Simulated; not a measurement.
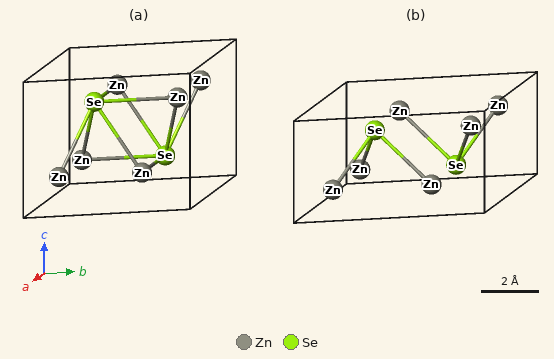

The structure of crystalline Zn$_{3}$Se (a generated structure, set up in P6_3/mmc) before (left) and after (right) a relaxation, at one scale.

Style: ball-and-stick. Shown: the cell of the calculation, slightly off an axis.

All numbers below come from DFT PBE, scalar-relativistic, plane waves, PAW. Set-up: plane-wave cutoff 420 eV; k-point mesh 6 × 6 × 8; occupations gaussian; smearing width 0.1 eV; no spin polarisation; cell and atoms relaxed; force threshold 0.01 eV/Å; at most 80 steps.

Summarise the run.

The energy falls by 1.050 eV per cell of the calculation in 14 accepted moves (16 points after the start). Largest force component: 0.25 eV/Å at the start, 0.00015 eV/Å at the end. The pressure goes from −3.56 to 0.00 GPa. At 2 points the geometry stayed and the basis and grid were re-selected for the new cell (energy shift of 29.2 meV per cell of the calculation at most each time). The largest moves relative to the cell, 0.069 Å, are those of Zn atoms. Se stays in place. Cell: a = b 6.063 → 6.945 Å (+14.5 %), c 4.894 → 3.668 Å (−25.1 %). Volume −1.7 %. Near-neighbour distances that change, for instance: Se–Zn 3.032 → 3.473 Å, Se–Zn 3.007 → 2.765 Å. Bond angles that change, for instance: Zn–Se–Zn 109.0° → 83.1°, Se–Zn–Se 109.0° → 83.1°, Zn–Se–Zn 60.4° → 80.8°. The space group stays P6_3/mmc (No. 194). Cost: 7.5 min on 1 thread of Arm Neoverse V2, on a shared host, peak memory 0.59 GiB.

Limits of the set-up: without a dispersion correction the spacing of layers or molecules that only dispersion holds together is unreliable.
